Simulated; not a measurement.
Run report: CoSi, geometry relaxation (part 2 of 2)

Continued. System: CoSi (Pm-3m, 2 atoms in the cell). Method: DFT, PBE, PAW with the program's default frozen-core files, scalar-relativistic, no spin polarisation; cutoff 420 eV, 14×14×14 k-mesh, Fermi–Dirac smearing of 0.1 eV. The structure was built on a prototype by a generator; it need not be a known phase. It belongs to a series of runs on one base structure; here: cell relaxed at zero pressure.

Geometry of the input (Å; fractional positions):
```
2.7144  0.0000  0.0000
0.0000  2.7144  0.0000
0.0000  0.0000  2.7144
Co 0.0000  0.0000  0.0000
Si 0.5000  0.5000  0.5000
```

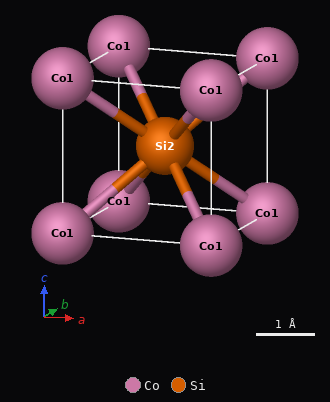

The geometry at step 4 of the log (ball-and-stick view of the cell of the calculation, seen slightly off an axis; atoms are numbered from 1 in the order of the input).

**The program's output, continued**
```
SCF iter   1: F=—  HF=-5762.773544 eV  |F-HF|=—  |Δ(HF+E_count)|=         —  Δρ=5.83e-6  dr2=3.63e-9  ethr=2.09e-7  ⟨swp⟩=3.0  Hψ=13572  notcnv=0
eigensolver tolerance schedule: the retry pair's looser diagonalisation over-reported the residual by 12069.00 of it (diagonalisation noise at 4.33 of the residual, at the tolerance the schedule requests for it); recorded, not acted on — ethr = c·dr2/N_el stays at c = 1.0e-1
preconditioner: auto → none  [metal: Δε(μ)=0.039 eV  Ē_g=9.378 eV  σ=0.100 eV  W_gap=0.10  n_scr=6 (ndim 8)  ℏωp=28.9 eV  f_vac=0.000  D(μ)=2.04/eV (n_scr^D=26)]
SCF iter   2: F=—  HF=-5762.773540 eV  |F-HF|=—  |Δ(HF+E_count)|=   4.06e-6  Δρ=1.83e-6  dr2=6.79e-10  ethr=1.73e-11  ⟨swp⟩=3.0  Hψ=3715  notcnv=0
SCF iter   3: F=—  HF=-5762.773540 eV  |F-HF|=—  |Δ(HF+E_count)|=  3.00e-11  Δρ=1.01e-6  dr2=1.81e-10  ethr=3.24e-12  ⟨swp⟩=1.0  Hψ=1800  notcnv=0
iter 4 did not close the SCF: its close was put off for the readings that it lacked (scf_convergence_deferred on its scf_iter line)
SCF iter   4: F=-5762.773540 eV  HF=-5762.773540 eV  |F-HF|=1.82e-12  |Δ(HF+E_count)|=  3.64e-12  Δρ=1.55e-7  dr2=6.24e-12  ethr=1.00e-12  ⟨swp⟩=2.0  Hψ=2746  notcnv=0
iter 5 did not close the SCF: its close was put off for the readings that it lacked (scf_convergence_deferred on its scf_iter line)
SCF iter   5: F=-5762.773540 eV  HF=-5762.773540 eV  |F-HF|=9.09e-13  |Δ(HF+E_count)|=  9.09e-13  Δρ=7.12e-8  dr2=1.06e-12  ethr=1.00e-12  ⟨swp⟩=1.0  Hψ=1800  notcnv=0
iter 6 did not close the SCF: its close was put off for the readings that it lacked (scf_convergence_deferred on its scf_iter line)
SCF iter   6: F=-5762.773540 eV  HF=-5762.773540 eV  |F-HF|=9.09e-13  |Δ(HF+E_count)|=  9.09e-13  Δρ=1.74e-8  dr2=5.40e-14  ethr=1.00e-12  ⟨swp⟩=1.0  Hψ=1800  notcnv=0
iter 7 did not close the SCF: its close was put off for the readings that it lacked (scf_convergence_deferred on its scf_iter line)
SCF iter   7: F=-5762.773540 eV  HF=-5762.773540 eV  |F-HF|=1.82e-12  |Δ(HF+E_count)|=  9.09e-13  Δρ=8.35e-9  dr2=1.25e-14  ethr=1.00e-12  ⟨swp⟩=1.0  Hψ=1800  notcnv=0
SCF iter   8: F=-5762.773540 eV  HF=-5762.773540 eV  |F-HF|=1.82e-12  |Δ(HF+E_count)|=  1.82e-12  Δρ=2.69e-9  dr2=1.35e-15  ethr=1.00e-12  ⟨swp⟩=2.0  Hψ=4836  notcnv=0
SCF 7 converged in 8 iterations: F = -5762.773540 eV  dr2 = 1.35e-15
relax step   7: F+E_penalty+E_count = -5762.77354016 eV  Δ(F+E_penalty+E_count) = -7.959e-6 eV  max|allowed force component| = 8.217e-32 eV/Å  Δτ_max = 0.0000 Å  P = +0.004 GPa  Ω = 21.494 Å³  stress off target by 3.51e-3 GPa  SCF on the basis re-selected at this cell (its energy is not comparable with the rows above)  (8 SCF iters)
```

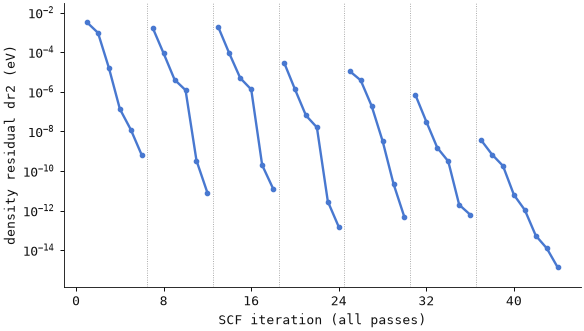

Convergence of the self-consistent field: density residual dr2 against the SCF iteration. The dotted lines part the SCF passes of the relaxation: geometry steps, rejected trials and re-solves on a re-selected basis. The 7 passes take 6 to 8 iterations each, 44 in all.

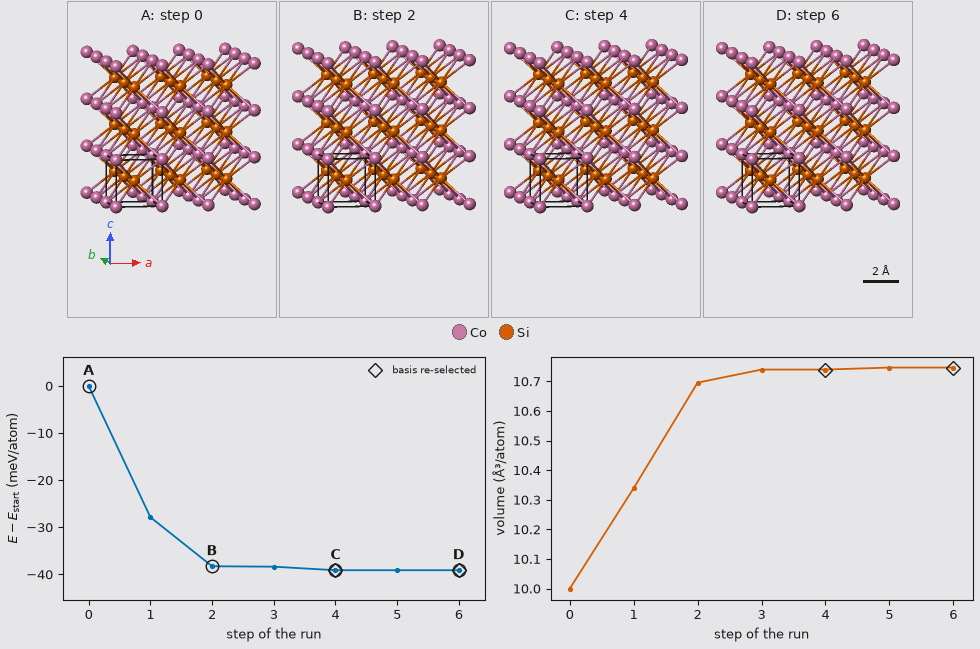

Frames of the relaxation (ball-and-stick view of the cell of the calculation, repeated 3 × 3 × 3, seen slightly off an axis) above the curves, on which the letters mark them (the first geometry is step 0 here and step 1 in the log).

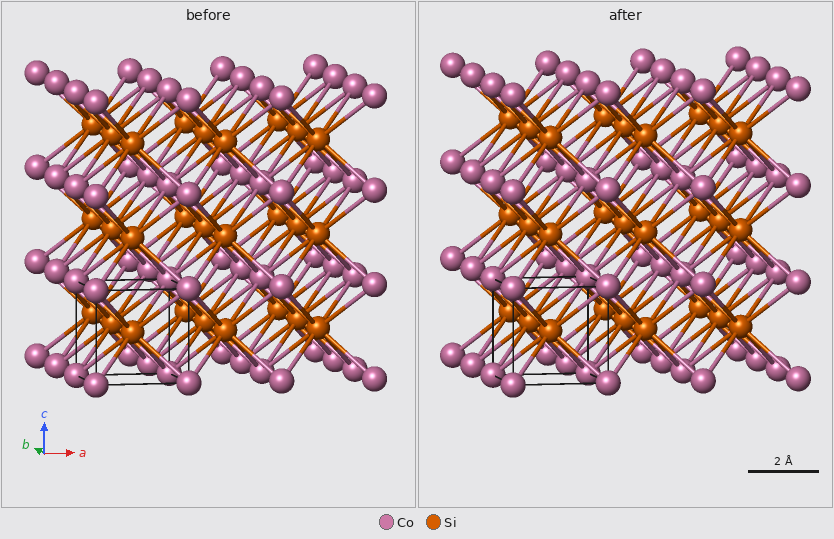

Before (left) and after (right) the relaxation, at one scale (ball-and-stick view of the cell of the calculation, repeated 3 × 3 × 3, seen slightly off an axis). No atom moves by more than 0.005 Å relative to the cell. The drawn cell changes as follows: a = b = c 2.714 → 2.780 Å (+2.4 %); the volume changes by +7.5 %. Among the contacts that change: Co1–Si2 2.351 → 2.408 Å. The space group stays Pm-3m (No. 221). Over 4 geometry steps the energy falls by 39.1 meV per atom. All forces vanish by symmetry, so only the cell relaxes. The pressure goes from 17.91 to 0.00 GPa. 1 further SCF at an unchanged geometry re-selected the plane-wave basis for the new cell. The energy change given includes the shifts at the re-selections in mid-walk, which come without any move. A last SCF at the same geometry on a re-selected plane-wave basis shifts the energy by next to nothing (0.0 meV per atom). (Atoms are counted from 1 in the order of the input.)

```
basis re-selected at this cell: Δ(F+E_penalty+E_count) = -7.959e-6 eV, ΔP = -0.000 GPa vs the last step (what re-selecting the basis moved, of the pressure what is left beyond the Pulay correction that the steps carried, after the strain that the cell walked since its last selection, with what the two solves' SCF thresholds leave and, on support functions, any second-order correction that the steps lacked; it is no measure of the basis error at this ecutwfc). This SCF's stress stands 3.51e-3 GPa from its target on what of the cell is left free (relax.cell.stress_tol is 5.00e-2 GPa) and its largest allowed force component is 8.22e-32 eV/Å (relax.f_tol is 5.00e-3 eV/Å): within both
SCF converged after 8 iterations
Free energy (F): -5762.773540 eV
Harris-Foulkes:  -5762.773540 eV  (|F-HF|=1.82e-12)
Internal energy: -5762.708164 eV  (E = F + TS)
E sigma→0 (E₀):  -5762.740852 eV
Entropy (-TS):   -0.065376 eV (-32.688 meV/atom)
Fermi energy:    17.387552 eV
--- Per-component energies (eV) ---
  E_band       = -228.016626
  E_kinetic    = 503.178083
  E_local      = -3492.367761  (includes V_loc(G=0)·N_el)
  E_nonlocal   = 481.637983
  E_hartree    = 1516.219232
  E_xc         = -217.187815
  E_vxc        = -256.120201  (∫ρ·V_xc dr)
  E_paw        = -2030.866400  (= ΣΔE_a)
  E_vpaw       = -496.783295  (= ΣTr[D̂ρ^β])
  E_aug_tail   = 0.000098  (compensation charges beyond the density's cutoff)
  E_ewald      = -2523.321585
  E_smearing   = -0.065376  (= −TS)
  E_closure    = -0.000000  (closes the sum)
  Σ components = -5762.773540   (vs F -5762.773540, Δ=0.00e0)
--- Forces (eV/Å), atoms counted from 1 ---
  atom   1  Co    -0.00000000     0.00000000     0.00000000
  atom   2  Si     0.00000000    -0.00000000     0.00000000
  max |Σ_I F_I| component: 9.86e-32 eV/Å
--- Stress (GPa, compression-positive) ---
        0.003507       0.000000      -0.000000
        0.000000       0.003507       0.000000
       -0.000000       0.000000       0.003507
  P = ⅓ Tr σ = 0.0035 GPa (0.035 kbar)
--- Band table (eV; the first three rows and the last of 120) ---
  k-point 0: bands = ["-77.6738", "-40.9745", "-40.9745", "-40.9745", "3.1864", "13.6627", "13.6627", "16.1548", "16.1548", "16.1548", "20.4436", "20.4436", "20.4436", "25.0352", "25.0352"]
  k-point 1: bands = ["-77.6736", "-40.9775", "-40.9743", "-40.9743", "3.2850", "13.6021", "13.6978", "16.0616", "16.0616", "16.1624", "19.8161", "20.6203", "20.6203", "24.9981", "25.6298"]
  k-point 2: bands = ["-77.6729", "-40.9857", "-40.9736", "-40.9736", "3.5789", "13.3570", "13.7983", "15.8269", "15.8269", "16.1836", "18.6647", "21.1075", "21.1075", "24.8896", "26.6354"]
  k-point 119: bands = ["-77.6603", "-41.0210", "-41.0210", "-41.0210", "11.5756", "11.5756", "11.5756", "15.7736", "16.9694", "16.9694", "18.7521", "18.7521", "18.7521", "21.0780", "21.0780"]
--- Relaxed structure (5 steps of the walk, 5 accepted, 2 SCFs on fresh bases) ---
  F+E_penalty+E_count = -5762.77354016 eV   max|allowed force component| = 8.217e-32 eV/Å   (the final SCF, on the basis selected at the relaxed cell)
  cell:  # Å, volume = 21.4937 Å³
    - [2.780378164418885, -1.424385688036393e-34, -1.3040150665121908e-34]
    - [3.7114274969962356e-34, 2.780378164418885, -9.62964972193618e-35]
    - [2.5478448222622805e-34, -9.62964972193618e-35, 2.780378164418885]
  atoms:
    - { symbol: Co, position: [4.730124386189302e-35, -7.760360321091822e-36, -1.4781638706841645e-36] }
    - { symbol: Si, position: [0.5, 0.5, 0.5] }
```

**File rho_z.tsv**
```
# z_ang	rho[e/angstrom^3]
# format = dft-planar-average/11
# lattice	2.780378164	-0.000000000	-0.000000000
# lattice	0.000000000	2.780378164	-0.000000000
# lattice	0.000000000	-0.000000000	2.780378164
# sites	2
# site	27	0.000000000	-0.000000000	-0.000000000
# site	14	1.390189082	1.390189082	1.390189082
0.000000	3.032594e0
0.139019	2.630797e0
0.278038	1.795598e0
0.417057	1.090821e0
0.556076	6.868863e-1
0.695095	4.920879e-1
0.834113	4.013197e-1
0.973132	3.567971e-1
1.112151	3.303905e-1
1.251170	3.146447e-1
1.390189	3.093111e-1
1.529208	3.146447e-1
1.668227	3.303905e-1
1.807246	3.567971e-1
1.946265	4.013197e-1
2.085284	4.920879e-1
2.224303	6.868863e-1
2.363321	1.090821e0
2.502340	1.795598e0
2.641359	2.630797e0
```

**File v_z.tsv**
```
# z_ang	v_es[eV]	v_tot[eV]
# format = dft-planar-average/11
# xc	pbe
# density_cutoff_ev	1680
# datasets	Co=:simpson_from_first_knot:soft	Si=:simpson_from_first_knot:soft
# lattice	2.780378164	-0.000000000	-0.000000000
# lattice	0.000000000	2.780378164	-0.000000000
# lattice	0.000000000	-0.000000000	2.780378164
# sites	2
# site	27	0.000000000	-0.000000000	-0.000000000
# site	14	1.390189082	1.390189082	1.390189082
0.000000	2.727453e0	-1.182036e1
0.139019	3.135343e0	-1.124533e1
0.278038	4.265569e0	-9.673643e0
0.417057	5.850247e0	-7.498620e0
0.556076	7.429306e0	-5.324395e0
0.695095	8.172138e0	-4.036799e0
0.834113	7.616031e0	-4.300615e0
0.973132	6.074998e0	-5.948710e0
1.112151	4.295206e0	-7.987560e0
1.251170	3.002748e0	-9.457006e0
1.390189	2.538788e0	-9.972624e0
1.529208	3.002748e0	-9.457006e0
1.668227	4.295206e0	-7.987560e0
1.807246	6.074998e0	-5.948710e0
1.946265	7.616031e0	-4.300615e0
2.085284	8.172138e0	-4.036799e0
2.224303	7.429306e0	-5.324395e0
2.363321	5.850247e0	-7.498620e0
2.502340	4.265569e0	-9.673643e0
2.641359	3.135343e0	-1.124533e1
```

**Trajectory as extended XYZ (Å, eV, eV/Å), 7 frames, from step=1 to step=7**
```
2
Lattice="2.7144 0.0000 0.0000 0.0000 2.7144 0.0000 0.0000 0.0000 2.7144" Properties=species:S:1:pos:R:3:forces:R:3 step=1 energy=-5762.69533 pressure_GPa=17.91
Co    0.0000    0.0000    0.0000    0.0000   0.0000   0.0000
Si    1.3572    1.3572    1.3572    0.0000   0.0000   0.0000
2
Lattice="2.7448 0.0000 0.0000 0.0000 2.7448 0.0000 0.0000 0.0000 2.7448" Properties=species:S:1:pos:R:3:forces:R:3 step=2 energy=-5762.75103 pressure_GPa=8.88
Co    0.0000    0.0000    0.0000    0.0000   0.0000   0.0000
Si    1.3724    1.3724    1.3724    0.0000   0.0000   0.0000
2
Lattice="2.7760 0.0000 0.0000 0.0000 2.7760 0.0000 0.0000 0.0000 2.7760" Properties=species:S:1:pos:R:3:forces:R:3 step=3 energy=-5762.77185 pressure_GPa=0.89
Co    0.0000    0.0000    0.0000    0.0000   0.0000   0.0000
Si    1.3880    1.3880    1.3880    0.0000   0.0000   0.0000
2
Lattice="2.7798 0.0000 0.0000 0.0000 2.7798 0.0000 0.0000 0.0000 2.7798" Properties=species:S:1:pos:R:3:forces:R:3 step=4 energy=-5762.77203 pressure_GPa=-0.02
Co    0.0000    0.0000    0.0000    0.0000   0.0000   0.0000
Si    1.3899    1.3899    1.3899    0.0000   0.0000   0.0000
2
Lattice="2.7798 0.0000 0.0000 0.0000 2.7798 0.0000 0.0000 0.0000 2.7798" Properties=species:S:1:pos:R:3:forces:R:3 step=5 energy=-5762.77353 pressure_GPa=0.14
Co    0.0000    0.0000    0.0000    0.0000   0.0000   0.0000
Si    1.3899    1.3899    1.3899    0.0000   0.0000   0.0000
2
Lattice="2.7804 0.0000 0.0000 0.0000 2.7804 0.0000 0.0000 0.0000 2.7804" Properties=species:S:1:pos:R:3:forces:R:3 step=6 energy=-5762.77353 pressure_GPa=0.00
Co    0.0000    0.0000    0.0000    0.0000   0.0000   0.0000
Si    1.3902    1.3902    1.3902    0.0000   0.0000   0.0000
2
Lattice="2.7804 0.0000 0.0000 0.0000 2.7804 0.0000 0.0000 0.0000 2.7804" Properties=species:S:1:pos:R:3:forces:R:3 step=7 energy=-5762.77354 pressure_GPa=0.00
Co    0.0000    0.0000    0.0000    0.0000   0.0000   0.0000
Si    1.3902    1.3902    1.3902    0.0000   0.0000   0.0000
```

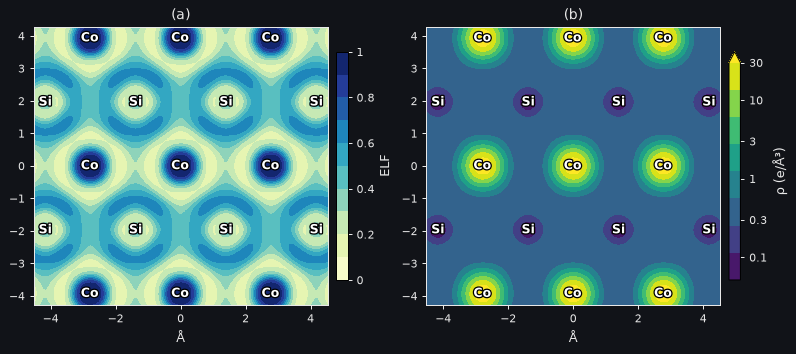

(a) ELF; (b) valence pseudo-density on the (101̄) plane of the conventional cell. The section cuts through Co and Si sites. Co–Si (2.41 Å): the density is about 0.41 e/Å³ at the midpoint; the ELF is about 0.45 at the midpoint. Away from the nuclei the density in this plane falls to 0.27 e/Å³ at its lowest. The strong features right at Co lie inside the PAW spheres (semicore, d or f shells) and say nothing about bonding. The plotted fields are those of the smooth pseudo-waves, so they aren't physical inside the PAW spheres.

Timing: the run behind this (2 atoms in its input) needed 18 s of wall time on one thread of Arm Neoverse V1, with a peak memory of 0.34 GiB. The command was `dft run input.yaml --threads 1 --pin off --max-ram 2048MiB --backend cpu --events-out ev --progress --plain --runs-dir out`. The host was shared, and the program was a development build.
